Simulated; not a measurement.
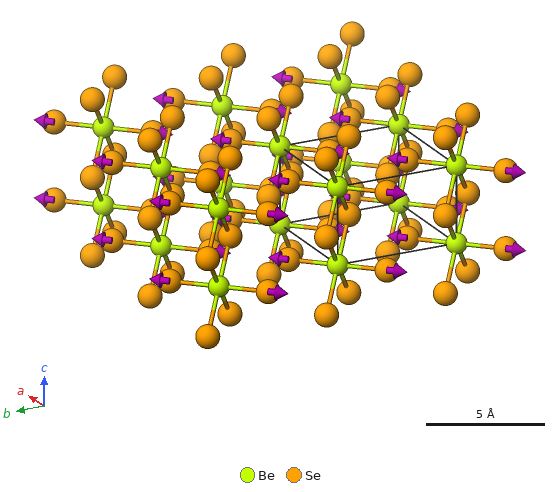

This is a relaxation of a crystal of BeSe₄ (a generated structure, set up in Cmmm) (coarse preliminary run). The starting structure is drawn; purple arrows show the displacements (the part carried along by the change of the cell is left out), at their true length.

The picture is a ball-and-stick view of the cell of the calculation, repeated 2 × 2 × 1 with one cell outlined, seen from a free direction.

All numbers below come from DFT PBE, scalar-relativistic, plane waves, PAW. Settings: plane-wave cutoff 420 eV; k-point mesh 4 × 4 × 6; occupations gaussian; smearing width 0.1 eV; no spin polarisation; cell and atoms relaxed; force threshold 0.04 eV/Å; at most 70 steps.

Question: Atoms of which element are displaced furthest, and by how much?

Answer: Selenium: up to 0.92 Å, against 0.00 Å for beryllium.

Question: What did the optimiser do to the structure, and how much energy did it gain?

Answer: After 10 accepted moves (12 points after the start) the energy has fallen by 306 meV per atom. The largest force component goes from 0.68 to 0.027 eV/Å. The pressure goes from −2.10 to 0.07 GPa. The line search rejected the trial step at point 8 of the run, counted from 0. The SCF was repeated once at an unchanged geometry on a basis and grid sized afresh for the cell, which shifted the energy by 1.2 meV per atom at most. The largest moves relative to the cell, 0.92 Å, are those of Se atoms. Be stays in place. The drawn cell changes as follows: a = b 5.765 → 6.150 Å (+6.7 %), c 3.513 → 3.511 Å (−0.1 %), γ 93.5° → 82.3°; the volume changes by +13.0 %. Some distances before and after: Be–Se 2.209 → 3.509 Å, Se–Se 3.480 → 2.241 Å, Se–Se 3.208 → 4.136 Å, Se–Se 3.050 → 2.618 Å. New near contacts form, among them: Se–Se (3.48 → 2.24 Å). Near contacts open, among them: Be–Se (2.21 → 3.51 Å). Among the angles between lasting bonds that change: Se–Be–Se 81.9° → 73.4°, Se–Be–Se 98.1° → 106.6°, Be–Se–Be 98.1° → 106.6°. The space group stays Cmmm (No. 65). The run took 3.1 min on 1 thread of Arm Neoverse N1, with other jobs on the host, peak memory 0.43 GiB.

Limits of the set-up: without a dispersion correction the spacing of layers or molecules that only dispersion holds together is unreliable.
